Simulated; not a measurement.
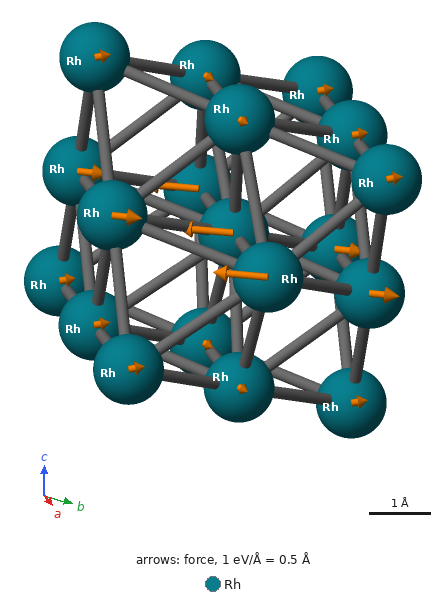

Starting geometry of solid Rh (a generated structure, set up in P1) (coarse preliminary run) with the computed forces as orange arrows. A ball-and-stick model of the atoms within 4.2 Å of the atom that moves most (axes of the cell of the calculation), seen slightly off an axis.

These are results of DFT PBE, scalar-relativistic, plane waves, PAW, not measurements.

Input
```yaml
crystal:
  lattice:
    - [1.9270947223, 1.9373778092, -0.0265605201]
    - [1.8685435387, -1.9319476657, 3.855196034]
    - [1.8944759502, -1.8516379971, -3.8280074054]
  atoms:
    - { symbol: Rh, position: [-0.0109784742, -0.0060232587, -0.0058649345] }
    - { symbol: Rh, position: [0.5265392966, 0.5270885697, 1.0074276744] }
    - { symbol: Rh, position: [0.4893709753, -0.0084949494, 0.5011627913] }
    - { symbol: Rh, position: [-0.0049317977, 0.4874296383, 0.4972744688] }
basis:
  ecutwfc: 420
kpoints:
  mp_grid: { grid: [8, 6, 6] }
hamiltonian:
  xc: pbe
scf:
  occupations: { method: gaussian, width: 0.2 }
  lower_state_search: "off"
output:
  forces: true
  stress: true
  eigenvalues: true
relax:
  adjacent_minimum: "off"
  f_tol: 0.025
  max_steps: 60
  cell: { stress_tol: 0.25 }
```

Run as
```bash
dft run input.yaml --threads 1 --pin off --max-ram 2560MiB --backend cpu --events-out ev --progress --plain --runs-dir out
```

> What follows when this structure is relaxed?

It isn't relaxed: the largest force vector, on Rh2, is 1.88 eV/Å. The atoms end up moving mostly along the starting forces (cosine between the two patterns 0.90). Over 2 accepted moves (3 points after the start) the energy falls by 0.198 eV per cell of the calculation. Largest force component: 1.5 eV/Å at the start, 0.0057 eV/Å at the end. The pressure goes from 3.26 to −0.09 GPa. At 1 point the geometry stayed and the basis and grid were re-selected for the new cell (energy shift of 0.2 meV per cell of the calculation at most each time). Rh2 moves most relative to the cell: 0.14 Å along [−3 −3 −1]. The drawn cell changes as follows: a 2.733 → 2.710 Å (−0.8 %), b 4.700 → 4.693 Å (−0.1 %), c 4.655 → 4.694 Å (+0.8 %), α 110.4° → 109.5°, β 89.3° → 90.0°, γ 91.1° → 90.0°; the volume changes by +0.5 %. Among the contacts that change: Rh1–Rh2 2.530 → 2.710 Å, Rh1–Rh2 (another image) 2.862 → 2.709 Å, Rh2–Rh3 2.560 → 2.708 Å, Rh1–Rh2 (another image) 2.809 → 2.710 Å. The space group (tolerance 0.01 Å) goes from P1 (No. 1) to Fm-3m (No. 225). Cost: 99 s on 1 thread of Arm Neoverse V2, on a shared host, peak memory 0.49 GiB.
